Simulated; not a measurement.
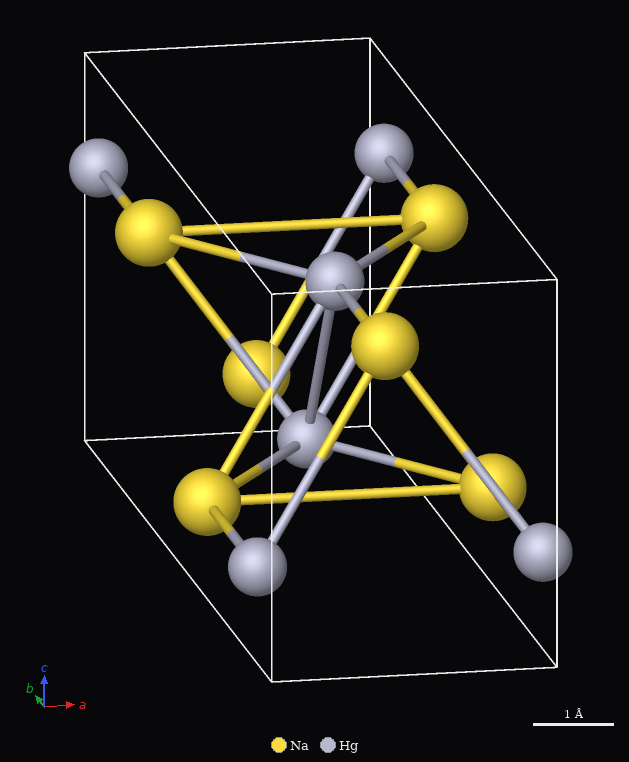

A ball-and-stick rendering, viewed slightly off an axis. The conventional unit cell is drawn as a box. Cell: a = 3.65 Å, b = 11.98 Å, c = 5.03 Å, α = 90.00°, β = 90.00°, γ = 90.00°.

The cell started as a structure type filled with these elements by a generator (whether the compound takes this form wasn't checked). Earlier steps of the study may have refined or changed the cell and positions. It was run through an electronic-structure code as a DFT input.

Q: Describe the crystal.

A: Its composition is NaHg. The structure has Cmcm (No. 63) symmetry and a base-centred orthorhombic lattice. It has 8 atoms to the cell (4 Na, 4 Hg). Counting atoms within bonding range gives coordination numbers of Na 9 and Hg 9.

All computed values are from the program, DFT PBE, scalar-relativistic, plane waves, PAW. Settings: plane waves up to 420 eV, k-points about 0.13 Å⁻¹ apart, Gaussian smearing of 0.1 eV, no spin polarisation.

Q: Is it conducting or gapped at this level?

A: A metal: bands cross the Fermi level.

Q: What net charge does each kind of atom have (Bader)?

A: Na +0.75 e; Hg -0.75 e.

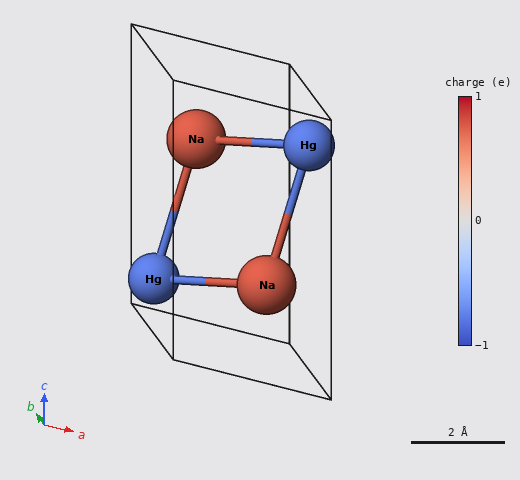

The atoms coloured by those charges. The run's cell of 4 atoms is drawn in a reduced setting, so axes and origin can differ from the first picture.

Q: Does the calculation find this structure at rest?

A: Yes. The largest force is 0.01 eV/Å. The pressure is 0.0 GPa, close to zero.

The PBE single point behind this (4 atoms in its input) took 63 s on one thread of AMD EPYC 9R45 (Zen 5), with a peak memory of 1.7 GiB. Launch command: `dft run input.yaml --threads 1 --pin off --max-ram 2560MiB --backend cpu --events-out ev --progress --plain --runs-dir out`. The host was shared with other jobs. The program was a development build.
